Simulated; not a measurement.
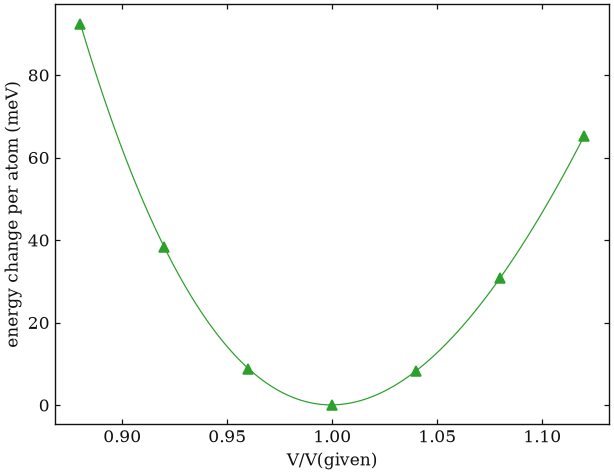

The plot gives the computed energy change per atom against V/V(given).

How it was computed, with an electronic-structure code: plane-wave DFT, scalar-relativistic PAW made under PBE with cores redone for the functional, no dispersion; the given relaxed cell is scaled uniformly, energy at zero smearing counts from the unscaled cell, pressure at the given Fermi-Dirac smearing is positive in compression. Level: PBE, no spin polarisation.

**For which of these solids was it computed?**
A. Zr, Pm-3m (No. 221), 24.7 Å³/atom
B. Cr, P6_3/mmc (No. 194), 11.9 Å³/atom
C. Li, Pm-3m (No. 221), 20.4 Å³/atom
D. Zn, Fm-3m (No. 225), 15.2 Å³/atom

A, Zr: energy change per atom from 0.00 meV to 92.47 meV, V0 24.72 Å³/atom, B0 69.2 GPa. The others give: Zn, energy change per atom from 0.00 meV to 57.95 meV, V0 15.13 Å³/atom, B0 69.2 GPa; Li, energy change per atom from 0.00 meV to 12.87 meV, V0 20.38 Å³/atom, B0 12.3 GPa; Cr, energy change per atom from 0 meV to 153 meV, V0 11.91 Å³/atom, B0 237 GPa.

For Cr, limits of the calculation: held non-magnetic: a magnetic state may lie lower.

Timing: 28 timed runs behind this (PBE equation of state) took 1.4 to 31 s of wall time each (median 4.4 s), on one thread (processor not recorded). The program was a development build.
